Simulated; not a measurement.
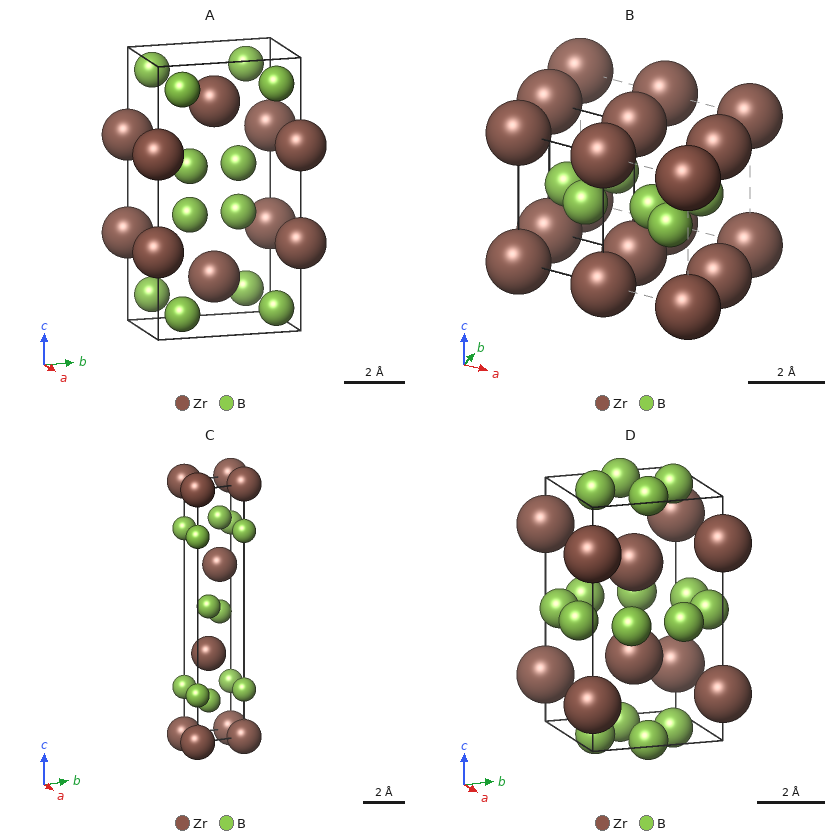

Four structures of ZrB2, each relaxed to rest (conventional cells in solid outline, small ones repeated, each panel with its own scale). Method: DFT PBE, scalar-relativistic, plane waves, PAW, without spin polarisation.

### Give the type and space group of each panel.

A: 12 atoms a cell on a body-centred orthorhombic lattice, Immm; B: AlB₂ type, P6/mmm; C: 9 atoms a cell on a rhombohedral (trigonal R) lattice, R-3m; D: 12 atoms a cell on a body-centred tetragonal lattice, I4/mmm.

### Rank them by energy, lowest first.

B, then D (+481 meV/atom), C (+900 meV/atom) and A (+1137 meV/atom), energies at zero smearing.

### Collect the results in a table.

| panel | structure | E − E(lowest) (meV/atom) | volume (Å³/atom) | gap (eV) |
| --- | --- | --- | --- | --- |
| B | P6/mmm | 0 | 10.3 | metal |
| D | I4/mmm | 481 | 10.9 | metal |
| C | R-3m | 900 | 12.0 | metal |
| A | Immm | 1137 | 13.4 | metal |

Some of these may be structure types tried for this composition rather than known phases, and the most stable form need not be among them. Gaps are taken on the k-mesh, the band path or extra points of each run.

Cost: 4 timed runs behind this (PBE cell relaxation; inputs of 3 to 6 atoms) took 13 s to 8.3 min of wall time each, on 1 to 2 threads of AMD EPYC 9R45 (Zen 5) or Arm Neoverse N1 (where recorded). Some hosts were shared with other jobs. The program was a development build.
